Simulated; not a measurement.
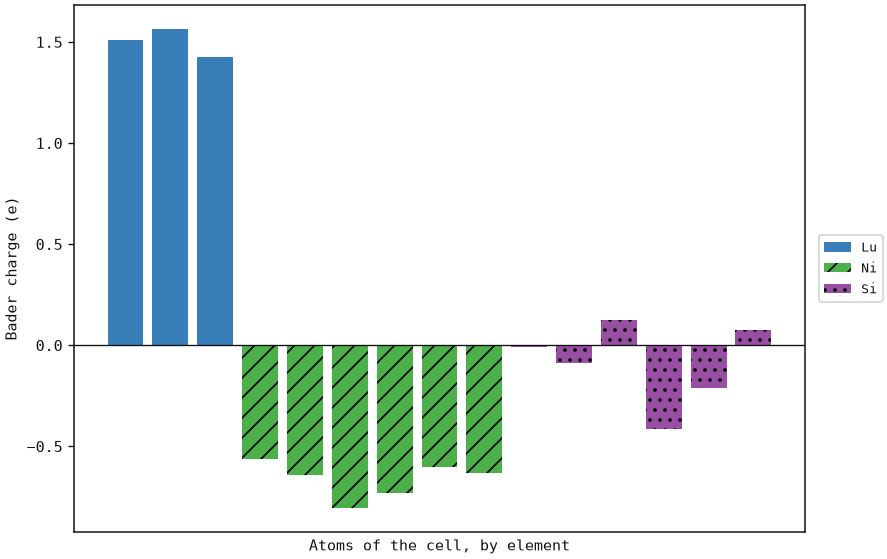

Bader charges of the atoms (positive: electrons lost).

System: LuSi₂Ni₂ (amorphous cell), 15 atoms in the cell.

```cif
data_structure
_symmetry_space_group_name_H-M 'P 1'
_symmetry_Int_Tables_number 1
_cell_length_a 6.1198
_cell_length_b 6.1198
_cell_length_c 6.1198
_cell_angle_alpha 90.000
_cell_angle_beta 90.000
_cell_angle_gamma 90.000
_cell_volume 229.20
loop_
_atom_site_label
_atom_site_type_symbol
_atom_site_fract_x
_atom_site_fract_y
_atom_site_fract_z
_atom_site_occupancy
Lu1 Lu 0.74725 0.95996 0.33654 1
Lu2 Lu 0.98167 0.71317 0.83895 1
Lu3 Lu 0.49025 0.54598 0.08896 1
Ni1 Ni 0.59886 0.00786 0.86021 1
Ni2 Ni 0.30023 0.38238 0.59416 1
Ni3 Ni 0.29824 0.93309 0.16896 1
Ni4 Ni 0.84375 0.47461 0.35101 1
Ni5 Ni 0.53228 0.69659 0.60903 1
Ni6 Ni 0.97052 0.15733 0.66393 1
Si1 Si 0.30970 0.98292 0.58685 1
Si2 Si 0.25142 0.20856 0.92246 1
Si3 Si 0.13973 0.25005 0.30213 1
Si4 Si 0.84485 0.25544 0.00402 1
Si5 Si 0.15990 0.67107 0.39202 1
Si6 Si 0.66504 0.36566 0.66156 1
```

Method: DFT PBE, scalar-relativistic, plane waves, PAW, no spin polarisation, 2×2×2 k mesh.

Which way does charge flow, and how much?

The Bader charges are Lu from +1.42 to +1.57 e, Si from −0.41 to +0.12 e and Ni from −0.81 to −0.56 e. Summed over the cell, Lu gives up most (4.5 e) and Ni takes most (4.0 e).

Are all Si atoms alike?

The charges of the Si atoms differ by up to 0.54 e, so they sit on unlike sites.

The atoms aren't at rest in this cell (largest force 0.9 eV/Å), so the relaxed material can differ. Spin-orbit coupling is left out, which matters for Lu.

The PBE single point behind this (15 atoms in its input) took 31 s on 8 threads of Arm Neoverse V1, with a peak memory of 1.6 GiB. Launch command: `dft run input.yaml --threads 8 --pin off --max-ram 14336MiB --backend cpu --events-out ev --progress --plain --runs-dir out`. The host was shared, so the time is rough. The program was a development build.
